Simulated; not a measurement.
## Electronic structure of LaBi in real space

The calculation's input:

```
crystal:
  lattice:
    - [0.0, 3.2195088072, 3.2195088072]
    - [3.2195088072, 0.0, 3.2195088072]
    - [3.2195088072, 3.2195088072, 0.0]
  atoms:
    - { symbol: La, position: [0.0, 0.0, 0.0] }
    - { symbol: Bi, position: [0.25, 0.25, 0.25] }
kpoints:
  mp_grid: { grid: [10, 10, 10] }
scf:
  occupations: { method: fermi_dirac, width: 0.05 }
hamiltonian:
  xc: pbe
  pseudopotentials: { kind: paw }
output:
  forces: true
  stress: true
  write_density: true
  write_potential: true
  elf: true
  volumetric_format: npy
relax:
  f_tol: 0.005
  max_steps: 80
  cell: {}
```

Launched as:

```sh
dft run input.yaml --threads 1 --pin off --max-ram 2048MiB --backend cpu --events-out ev --progress --plain --runs-dir out
```

Below, planes, directions and counts refer to the conventional cell (a = 7.41 Å, b = 7.41 Å, c = 7.41 Å, α = 90.00°, β = 90.00°, γ = 90.00°).

The fields are those of the relaxed geometry.

Space group F-43m; a generated structure, not necessarily the stable one.

All numbers below come from DFT, PBE, PAW with the program's default frozen-core files, scalar-relativistic.

Core electrons are frozen (PAW), and the valence fields are smoothed inside the atomic spheres.

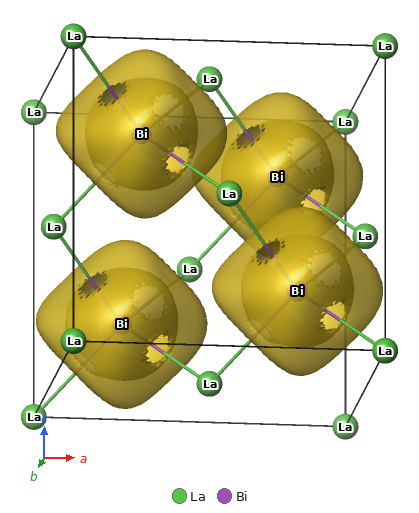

Figure 1. Isosurface of the ELF at 0.55 (yellow), seen at an oblique angle. Only the valence region is drawn (cores and ρ < 0.01 e/Å³ removed). Sticks mark near contacts.

Where are the electrons localised?

The surface consists of four regions wrapped around Bi (the valence shell of each), counted in one cell of 8 atoms. Regions shared between cells count once. Profiles from the grid: La–Bi (3.21 Å): the ELF peaks at about 0.55 in the valence shell of Bi, 1.4 Å from its nucleus, and drops to about 0.25 between the two atoms; no shared electron pair shows on this line.

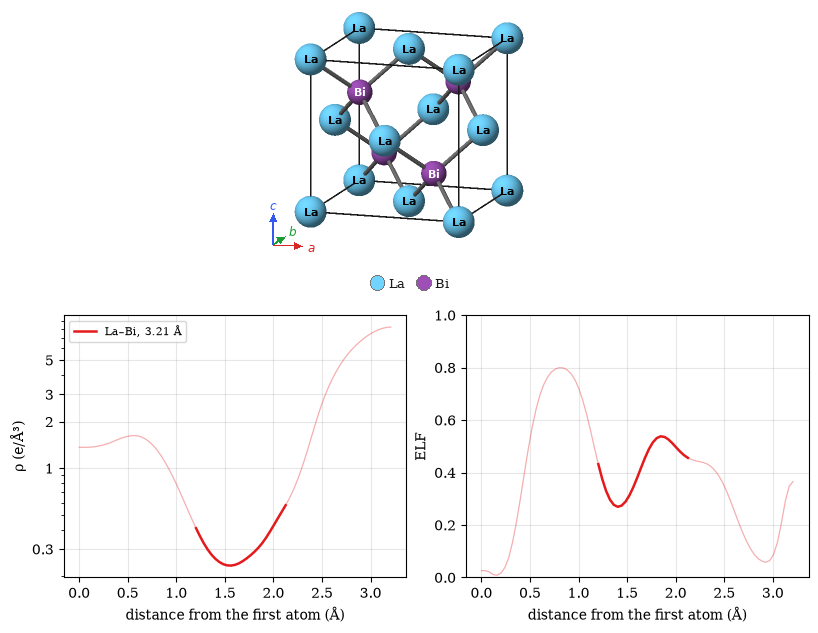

Figure 2. Valence electron density and electron localisation function along straight lines between neighbouring atoms. Thin, pale parts lie inside the atomic spheres. The structure is drawn too.

What can be read from the curves?

La–Bi (3.21 Å): the density is about 0.24 e/Å³ at the midpoint; the ELF peaks at about 0.55 in the valence shell of Bi, 1.4 Å from its nucleus, and drops to about 0.25 between the two atoms: no localised pair shows between them.

Cost: the run behind this (2 atoms in its input) took 73 s of wall time on one thread (processor not recorded). The program was a development build.
